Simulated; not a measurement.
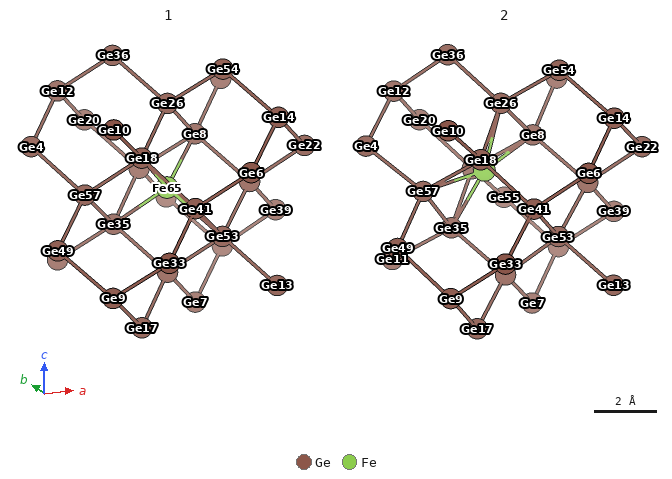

Two geometries of a defect cell of composition Ge₆₄Fe, drawn at one scale. One is the start of a relaxation, the other its converged end. Style: ball-and-stick. Shown: the atoms within 5.8 Å of the atom that moves most (axes of the cell of the calculation (origin shifted)), slightly off an axis.

All numbers below come from an electronic-structure code, DFT, PBEsol, PAW, plane waves. Set-up: plane-wave cutoff 420 eV; k-point mesh 1 × 1 × 1; mesh shifted by (0.25, 0.25, 0.25); no spin polarisation; atoms relaxed in a fixed cell; force threshold 0.03 eV/Å; at most 80 steps.

### Which one is relaxed?

Structure 2 is the relaxed one. After 11 geometry steps the energy has fallen by 0.783 eV per cell of the calculation. The largest force component goes from 0.86 to 0.022 eV/Å. The atom that moves furthest is the Fe atom (0.85 Å along [−1 1 1]). By element the largest moves are Fe 0.85 Å, Ge 0.16 Å. The cell doesn't change. Near-neighbour distances that change, for instance: Fe–Ge 2.479 → 3.325 Å, Fe–Ge 2.841 → 2.349 Å, Fe–Ge 2.827 → 2.444 Å, Fe–Ge 2.431 → 2.296 Å. New near contacts form, among them: Fe–Ge (2.84 → 2.35 Å). Near contacts open, among them: Fe–Ge (2.48 → 3.32 Å). Among the angles between lasting bonds that change: Ge–Ge–Fe 178.1° → 151.6°, Ge–Ge–Fe 178.1° → 154.0°, Ge–Ge–Fe 70.5° → 93.1°.

Limits of the set-up: an element that often carries a moment was run without spin polarisation.

The PBEsol relaxation behind this (65 atoms in its input) took 22 s (wall time) on one NVIDIA GB300 GPU, with 8 threads of Arm Neoverse V2. The command was `dft run in.yaml --threads 8 --pin off --max-ram 118750MiB --runs-dir r --events-out ev --progress --plain --backend cuda --devices 0,`. The host was shared with other jobs. The program was a development build.
